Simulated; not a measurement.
System: Ir, space group Fm-3m (No. 225) (one of a set of cubic test structures, which need not be the stable phase).

Input of one of the runs behind the figure:
```
crystal:
  lattice:
    - [0.0, 1.922013031514, 1.922013031514]
    - [1.922013031514, 0.0, 1.922013031514]
    - [1.922013031514, 1.922013031514, 0.0]
  atoms:
    - { symbol: Ir, position: [0.0, 0.0, 0.0] }
kpoints:
  mp_grid: { grid: [6, 6, 6] }
hamiltonian:
  xc: hse06
  pseudopotentials: { kind: paw }
scf:
  occupations: { method: fermi_dirac, width: 0.1 }
  convergence: { dr2_threshold: "1e-10 eV" }
  exx: { energy_threshold: "1e-8 eV" }
output:
  forces: true
  stress: true
  eigenvalues: true
```

Command:
```bash
dft run input.yaml --threads 2
```

Computed with a development build: equation of state of a cubic crystal from periodic Kohn-Sham density functional theory without spin, third-order Birch-Murnaghan fit to the free energies; pressure corrected for the finite basis. Level: HSE06.

- structure type: fcc
- atoms in cell: 1
- space group number: 225
- lattice centring: face-centred primitive
- k mesh: 6×6×6
- occupation method: Fermi–Dirac
- occupation width: 0.1 eV
- wave cutoff: 420 eV
- datasets: soft-1 PAW
- density tolerance: 1e-10 eV
- bands: 13
- density cutoff ratio: 4
- search for lower states: default
- exchange singularity: Wigner-Seitz

What does the calculation give for the energy above the lowest point against volume? The volume takes the values 13.33, 13.77, 14.20, 14.64, 15.07 Å³/atom.

A third-order Birch–Murnaghan fit gives V0 = 14.01 Å³/atom, B0 = 397 GPa and B′ = 5.1. The energy above the lowest point is 42.0 meV/atom at volume 13.33 Å³/atom and 82.5 meV/atom at 15.07 Å³/atom; the lowest computed point is at volume 14.20 Å³/atom (0.0 meV/atom), and no other minimum shows.

```json
{"volume (Å³/atom)": "13.33", "energy above the lowest point (meV/atom)": "42.0"}
{"volume (Å³/atom)": "13.77", "energy above the lowest point (meV/atom)": "2.4"}
{"volume (Å³/atom)": "14.20", "energy above the lowest point (meV/atom)": "0.0"}
{"volume (Å³/atom)": "14.64", "energy above the lowest point (meV/atom)": "28.5"}
{"volume (Å³/atom)": "15.07", "energy above the lowest point (meV/atom)": "82.5"}
```

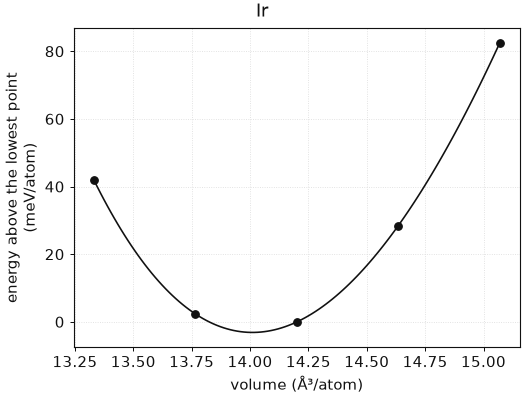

Keep in mind: coarse k-mesh, values are not converged in k.
